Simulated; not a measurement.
**Two runs on CdSe**

System: CdSe (Pm-3m, 2 atoms in the cell).
Method of the first run: Kohn-Sham DFT of a periodic cell, r2SCAN0, built-in PAW, no spin polarisation.

The structure was built on a prototype by a generator; it need not be a known phase. Text and figures count atoms from 1; the logs count them from 0 in places.

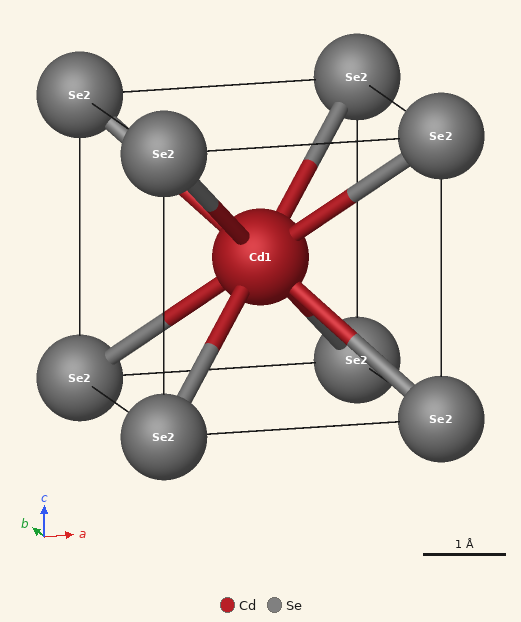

The input geometry (ball-and-stick view of the cell of the calculation, seen slightly off an axis; atoms are numbered from 1 in the order of the input). An atom can appear more than once, as a periodic image. Near neighbours in the periodic cell (some may lie outside the picture): Cd has 8 Se at 3.08 Å; Se has 8 Cd at 3.08 Å.

## Input file, the first run
```yaml
crystal:
  lattice:
    - [3.55686, 0.0, 0.0]
    - [0.0, 3.55686, 0.0]
    - [0.0, 0.0, 3.55686]
  atoms:
    - { symbol: Cd, position: [0.5, 0.5, 0.5] }
    - { symbol: Se, position: [0.0, 0.0, 0.0] }
hamiltonian:
  xc: r2scan0
  pseudopotentials: { kind: paw }
kpoints:
  mp_grid: { grid: [4, 4, 4] }
scf:
  occupations: { method: fermi_dirac, width: 0.05 }
output:
  forces: true
  stress: true
  eigenvalues: true
```

Launched with:
```bash
dft run input.yaml --threads 2 --pin off --max-ram 5632MiB --backend cpu --events-out ev --progress --plain --runs-dir out
```

Hardware: 2 threads of Arm Neoverse V2, 24 GiB of memory available, shared host.

## Output, shortened to warnings, some set-up lines, iterations and results (the first run)
```
Warning: output.stress: scf.convergence.dr2_threshold = 1e-7 eV (the SCF's general default) is looser than the 2e-10 eV advised for a printed stress (1e-10 eV for each atom of the cell: 2). What an SCF threshold leaves in a stress goes as its square root, and in the free energy as the threshold itself, and one threshold admits the most on a small cell: of the crystals measured, under no hybrid …
Warning: output.stress: scf.exx.energy_threshold = 1e-6 eV is looser than the 2e-8 eV advised for a stress under a hybrid functional (1e-8 eV for each atom of the cell: 2). Every SCF of the exchange loop can meet its threshold on dr2 while the loop round them stops early: no threshold on dr2 bounds what that leaves in the stress. Set scf.exx.energy_threshold to 2e-8 eV or tighter. The threshold …
Basis set: ecut = 500 eV, 1189 PW (Γ), exchange–correlation on 108×108×108 points (64 copies of the dense FFT grid, shifted against one another)
Symmetry: 48 space group operations
k-points: 10 of 64
Initial density: superposition of atomic densities (neutral atoms: chi_scale 0, normalization atom), corrected by the library's trained network
[...]
SCF iter   1: F=—  HF=-13746.550741 eV  |F-HF|=—  |Δ(HF+E_count)|=         —  Δρ=8.36e-3  dr2=3.99e-2  dr2_τ=1.31e-2  ethr=1.77e-3  ⟨swp⟩=7.7  Hψ=854  notcnv=0
SCF iter   2: F=—  HF=-13746.557087 eV  |F-HF|=—  |Δ(HF+E_count)|=   6.35e-3  Δρ=5.23e-3  dr2=1.62e-2  dr2_τ=6.35e-4  ethr=1.11e-4  ⟨swp⟩=3.1  Hψ=479  notcnv=0
SCF iter   3: F=—  HF=-13746.556387 eV  |F-HF|=—  |Δ(HF+E_count)|=   7.00e-4  Δρ=1.68e-3  dr2=2.43e-3  dr2_τ=3.62e-5  ethr=4.50e-5  ⟨swp⟩=3.0  Hψ=458  notcnv=0
SCF iter   4: F=—  HF=-13746.556089 eV  |F-HF|=—  |Δ(HF+E_count)|=   2.97e-4  Δρ=6.06e-4  dr2=1.23e-4  dr2_τ=6.96e-6  ethr=3.54e-7  ⟨swp⟩=3.6  Hψ=948  notcnv=0
SCF iter   5: F=—  HF=-13746.556139 eV  |F-HF|=—  |Δ(HF+E_count)|=   4.93e-5  Δρ=1.14e-4  dr2=7.57e-6  dr2_τ=5.13e-7  ethr=3.43e-7  ⟨swp⟩=3.0  Hψ=447  notcnv=0
[... 17 lines ...]
SCF iter   4: F=—  HF=-13745.420996 eV  |F-HF|=—  |Δ(HF+E_count)|=   5.08e-5  Δρ=2.48e-5  dr2=1.96e-7  dr2_τ=5.99e-9  ethr=4.98e-11  ⟨swp⟩=4.1  Hψ=770  notcnv=0
SCF iter   5: F=—  HF=-13745.420996 eV  |F-HF|=—  |Δ(HF+E_count)|=   6.73e-8  Δρ=1.28e-5  dr2=5.21e-8  dr2_τ=2.04e-9  ethr=4.98e-11  ⟨swp⟩=3.0  Hψ=588  notcnv=0
SCF iter   6: F=—  HF=-13745.420996 eV  |F-HF|=—  |Δ(HF+E_count)|=   1.59e-8  Δρ=4.35e-6  dr2=1.51e-8  dr2_τ=2.55e-10  ethr=4.98e-11  ⟨swp⟩=3.0  Hψ=529  notcnv=0
SCF iter   7: F=-13745.420996 eV  HF=-13745.420996 eV  |F-HF|=1.80e-10  |Δ(HF+E_count)|=   1.81e-9  Δρ=8.54e-7  dr2=1.09e-8  dr2_τ=1.06e-11  ethr=1.19e-11  ⟨swp⟩=3.0  Hψ=497  …
SCF 3 converged in 7 iterations: F = -13745.420996 eV  dr2 = 1.09e-8
  Residual-converged pass: ⟨swp⟩=3.0  Hψ=366  notcnv=0  max |occ|·‖R‖ = 2.2e-6 eV (tolerance 2.4e-6 eV)  dr2=1.09e-8  dr2_τ=1.04e-11  dr2_onsite=5.02e-11  max |Δocc| = 2.2e-15
hybrid outer 2: dexx = +3.680e-7 eV, tail = 4.34e-8 eV, Δε = 2.07e-3 eV (about 1.05e-4 eV left of the loop's levels)
hybrid SCF converged: 2 outer / 15 inner (+9 warm-up), last move |dexx| = 3.68e-7 eV, tail = 4.34e-8 eV
Stability not checked: this state was not tested for a lower state beside it, because the functional holds exact exchange (a hybrid, or Hartree-Fock), whose exchange loop this test does not read (fock_operator; see scf.lower_state_search)
Free energy (F): -13745.420996 eV
Frozen-core exchange: fock
Harris-Foulkes:  -13745.420996 eV  (|F-HF|=1.80e-10)
Internal energy: -13745.408136 eV  (E = F + TS)
E sigma→0 (E₀):  -13745.414566 eV
Entropy (-TS):   -0.012860 eV (-6.430 meV/atom)
Fermi energy:    11.036783 eV
--- Per-component energies (eV) ---
  E_band       = -919.498585
  E_kinetic    = 623.930042
  E_local      = -5218.092547  (includes V_loc(G=0)·N_el)
  E_nonlocal   = -560.328009
  E_hartree    = 2515.361747
  E_xc         = -205.798924
  E_vxc        = -266.649200  (∫ρ·V_xc dr)
  E_exx        = -171.176059  (= α·E_x^exact, valence–valence)
  E_paw        = -5919.587772  (= ΣΔE_a)
  E_vpaw       = -201.711459  (= ΣTr[D̂ρ^β])
  E_aug_tail   = -0.000202  (compensation charges beyond the density's cutoff)
  E_vtau       = 14.980139  (kinetic-family band-sum trace: ∫τ·v_τ [+ j·A + Jᵃ·Aᵃ] dr)
  E_ewald      = -4806.493227
  E_core_change = -3.223185  (= ΣΔE_core)
  E_smearing   = -0.012860  (= −TS)
  E_closure    = 0.000001  (closes the sum)
  Σ components = -13745.420996   (vs F -13745.420996, Δ=-1.82e-12)
--- Forces (eV/Å), atoms counted from 1 ---
  atom   1  Cd     0.00000000     0.00000000     0.00000000
  atom   2  Se    -0.00000000    -0.00000000    -0.00000000
  max |Σ_I F_I| component: 6.12e-29 eV/Å
--- Stress (GPa, compression-positive) ---
       -2.375893       0.000000       0.000000
       -0.000000      -2.375893       0.000000
        0.000000       0.000000      -2.375893
  P = ⅓ Tr σ = -2.3759 GPa (-23.759 kbar)
```

The input of the second run differs as follows (lines with − go, lines with + come):
```diff
-  xc: r2scan0
+  xc: r2scanh
```

How does the second run compare with the first run?

The total energies belong to different methods, so their difference says nothing on which is more stable or more accurate. The pressure goes from −2.38 to −1.73 GPa. The functional changes from r2scan0 to r2scanh. The SCF takes 20 iterations against 24.

## Output, shortened to warnings, some set-up lines, iterations and results (the second run)
```
Warning: output.stress: scf.convergence.dr2_threshold = 1e-7 eV (the SCF's general default) is looser than the 2e-10 eV advised for a printed stress (1e-10 eV for each atom of the cell: 2). What an SCF threshold leaves in a stress goes as its square root, and in the free energy as the threshold itself, and one threshold admits the most on a small cell: of the crystals measured, under no hybrid …
Warning: output.stress: scf.exx.energy_threshold = 1e-6 eV is looser than the 2e-8 eV advised for a stress under a hybrid functional (1e-8 eV for each atom of the cell: 2). Every SCF of the exchange loop can meet its threshold on dr2 while the loop round them stops early: no threshold on dr2 bounds what that leaves in the stress. Set scf.exx.energy_threshold to 2e-8 eV or tighter. The threshold …
Basis set: ecut = 500 eV, 1189 PW (Γ), exchange–correlation on 108×108×108 points (64 copies of the dense FFT grid, shifted against one another)
Symmetry: 48 space group operations
k-points: 10 of 64
Initial density: superposition of atomic densities (neutral atoms: chi_scale 0, normalization atom), corrected by the library's trained network
[...]
SCF iter   1: F=—  HF=-13746.551433 eV  |F-HF|=—  |Δ(HF+E_count)|=         —  Δρ=8.41e-3  dr2=4.06e-2  dr2_τ=1.29e-2  ethr=1.77e-3  ⟨swp⟩=7.7  Hψ=854  notcnv=0
SCF iter   2: F=—  HF=-13746.557412 eV  |F-HF|=—  |Δ(HF+E_count)|=   5.98e-3  Δρ=5.24e-3  dr2=1.63e-2  dr2_τ=6.67e-4  ethr=1.13e-4  ⟨swp⟩=3.0  Hψ=480  notcnv=0
SCF iter   3: F=—  HF=-13746.556742 eV  |F-HF|=—  |Δ(HF+E_count)|=   6.69e-4  Δρ=1.75e-3  dr2=2.59e-3  dr2_τ=3.79e-5  ethr=4.51e-5  ⟨swp⟩=3.0  Hψ=454  notcnv=0
SCF iter   4: F=—  HF=-13746.556456 eV  |F-HF|=—  |Δ(HF+E_count)|=   2.86e-4  Δρ=6.08e-4  dr2=1.27e-4  dr2_τ=7.82e-6  ethr=3.68e-7  ⟨swp⟩=4.0  Hψ=961  notcnv=0
SCF iter   5: F=—  HF=-13746.556503 eV  |F-HF|=—  |Δ(HF+E_count)|=   4.66e-5  Δρ=1.24e-4  dr2=8.72e-6  dr2_τ=7.34e-7  ethr=3.53e-7  ⟨swp⟩=3.0  Hψ=452  notcnv=0
[... 13 lines ...]
SCF iter   1: F=—  HF=-13746.088669 eV  |F-HF|=—  |Δ(HF+E_count)|=         —  Δρ=1.00e-5  dr2=4.01e-7  dr2_τ=1.25e-8  ethr=2.86e-8  ⟨swp⟩=2.8  Hψ=453  notcnv=0
SCF iter   2: F=—  HF=-13746.088669 eV  |F-HF|=—  |Δ(HF+E_count)|=   2.76e-8  Δρ=4.99e-6  dr2=3.87e-7  dr2_τ=5.29e-10  ethr=4.85e-11  ⟨swp⟩=4.1  Hψ=722  notcnv=0
SCF iter   3: F=—  HF=-13746.088669 eV  |F-HF|=—  |Δ(HF+E_count)|=  4.49e-10  Δρ=1.06e-6  dr2=3.83e-7  dr2_τ=1.09e-10  ethr=1.27e-11  ⟨swp⟩=3.1  Hψ=531  notcnv=0
SCF iter   4: F=-13746.088687 eV  HF=-13746.088687 eV  |F-HF|=1.67e-9  |Δ(HF+E_count)|=   1.83e-5  Δρ=3.46e-6  dr2=5.71e-9  dr2_τ=3.06e-10  ethr=1.77e-12 (applied; sched …
SCF 3 converged in 4 iterations: F = -13746.088687 eV  dr2 = 5.71e-9
  Residual-converged pass: ⟨swp⟩=1.4  Hψ=228  notcnv=0  max |occ|·‖R‖ = 2.3e-6 eV (tolerance 2.4e-6 eV)  dr2=5.71e-9  dr2_τ=3.06e-10  dr2_onsite=1.29e-9  max |Δocc| = 3.3e-14
hybrid outer 2: dexx = +1.240e-8 eV, tail = 1.47e-8 eV, Δε = 1.00e-3 eV (about 1.58e-4 eV left of the loop's levels)
hybrid SCF converged: 2 outer / 11 inner (+9 warm-up), last move |dexx| = 1.24e-8 eV, tail = 1.47e-8 eV
Stability not checked: this state was not tested for a lower state beside it, because the functional holds exact exchange (a hybrid, or Hartree-Fock), whose exchange loop this test does not read (fock_operator; see scf.lower_state_search)
Free energy (F): -13746.088687 eV
Frozen-core exchange: fock
Harris-Foulkes:  -13746.088687 eV  (|F-HF|=1.67e-9)
Internal energy: -13746.074472 eV  (E = F + TS)
E sigma→0 (E₀):  -13746.081580 eV
Entropy (-TS):   -0.014215 eV (-7.108 meV/atom)
Fermi energy:    11.199441 eV
--- Per-component energies (eV) ---
  E_band       = -853.857324
  E_kinetic    = 623.872383
  E_local      = -5217.607368  (includes V_loc(G=0)·N_el)
  E_nonlocal   = -560.074359
  E_hartree    = 2514.431630
  E_xc         = -241.836266
  E_vxc        = -316.719132  (∫ρ·V_xc dr)
  E_exx        = -68.419117  (= α·E_x^exact, valence–valence)
  E_paw        = -5987.258872  (= ΣΔE_a)
  E_vpaw       = -294.654329  (= ΣTr[D̂ρ^β])
  E_aug_tail   = -0.000202  (compensation charges beyond the density's cutoff)
  E_vtau       = 19.303830  (kinetic-family band-sum trace: ∫τ·v_τ [+ j·A + Jᵃ·Aᵃ] dr)
  E_ewald      = -4806.493227
  E_core_change = -2.689075  (= ΣΔE_core)
  E_smearing   = -0.014215  (= −TS)
  E_closure    = -0.000000  (closes the sum)
  Σ components = -13746.088687   (vs F -13746.088687, Δ=1.82e-12)
--- Forces (eV/Å), atoms counted from 1 ---
  atom   1  Cd     0.00000000    -0.00000000    -0.00000000
  atom   2  Se    -0.00000000     0.00000000    -0.00000000
  max |Σ_I F_I| component: 1.05e-28 eV/Å
--- Stress (GPa, compression-positive) ---
       -1.729714       0.000000       0.000000
        0.000000      -1.729714      -0.000000
       -0.000000      -0.000000      -1.729714
  P = ⅓ Tr σ = -1.7297 GPa (-17.297 kbar)
```

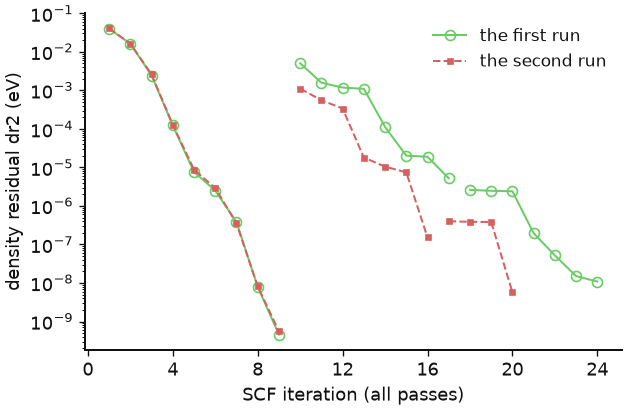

Convergence of the two runs: density residual dr2 against the SCF iteration. A break in a curve parts two SCF passes. The first run takes 24 iterations in all, and the second run takes 20.

## The two runs side by side

```tsv
quantity	the first run	the second run
outcome	converged	converged
free energy per atom (eV)	−6872.7105	−6873.0443
energy per atom, smearing taken to zero (eV)	−6872.7073	−6873.0408
gap on the mesh (eV)	0.00	0.00
pressure (GPa)	−2.38	−1.73
largest force (eV/Å)	0.000	0.000
SCF iterations	24	20
irreducible k-points	10	10
plane waves at Γ	1189	1189
wall time (shared host)	14 s	13 s
```

For both runs: Warnings: the exchange loop's threshold is looser than advised for the stress; the SCF threshold is looser than advised for the printed stress.
